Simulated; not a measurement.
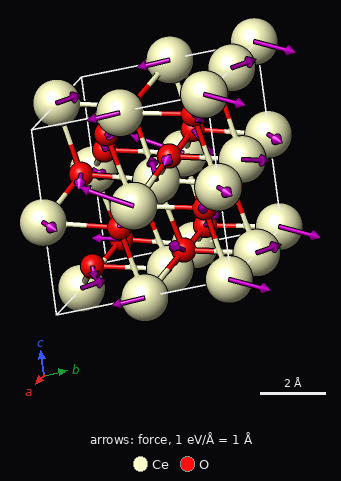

Starting geometry of crystalline CeO₂ (a generated structure, set up in P1) with the computed forces as purple arrows. Style: ball-and-stick. Shown: the cell of the calculation, reduced to other axes, slightly off an axis. Lengths and directions refer to the drawn axes.

All numbers below come from DFT PBE+U, scalar-relativistic, plane waves, PAW. (plane-wave cutoff 420 eV; k-point mesh 2 × 2 × 2; occupations gaussian; smearing width 0.02 eV; U Ce 3.5 eV; no spin polarisation; atoms relaxed in a fixed cell; force threshold 0.03 eV/Å; at most 25 steps)

> What follows when this structure is relaxed?

It isn't relaxed: the largest force vector, on a Ce atom, is 1.82 eV/Å. The final displacements follow the starting forces only in part (cosine between the two patterns 0.78). An O atom moves most: 0.12 Å roughly along [3 −2 −1]. By element the largest moves are O 0.12 Å, Ce 0.09 Å. The cell doesn't change. Some distances before and after: Ce–O 2.512 → 2.370 Å, Ce–O 2.228 → 2.366 Å, Ce–O 2.272 → 2.368 Å, Ce–O 2.462 → 2.369 Å. Bond angles that change, for instance: Ce–O–Ce 115.0° → 109.5°, Ce–O–Ce 114.6° → 109.5°, Ce–O–Ce 104.8° → 109.4°. The space group (tolerance 0.01 Å) goes from P1 (No. 1) to Fm-3m (No. 225). The energy falls by 25.8 meV per atom in 2 accepted moves (4 points after the start). The largest force component goes from 1.3 to 0.0039 eV/Å. The line search rejected the trial step at point 1 of the run, counted from 0. 1 step only repeated the SCF at the same geometry.

Time and hardware: the PBE+U relaxation behind this (24 atoms in its input) took 45 s on 8 threads of Intel Xeon Platinum 8259CL (Skylake/Cascade Lake), with a peak memory of 2.3 GiB. Command: `dft run input.yaml --threads 8 --pin off --max-ram 14336MiB --backend cpu --events-out ev --progress --plain --runs-dir out`. The host was shared, and the program was a development build.
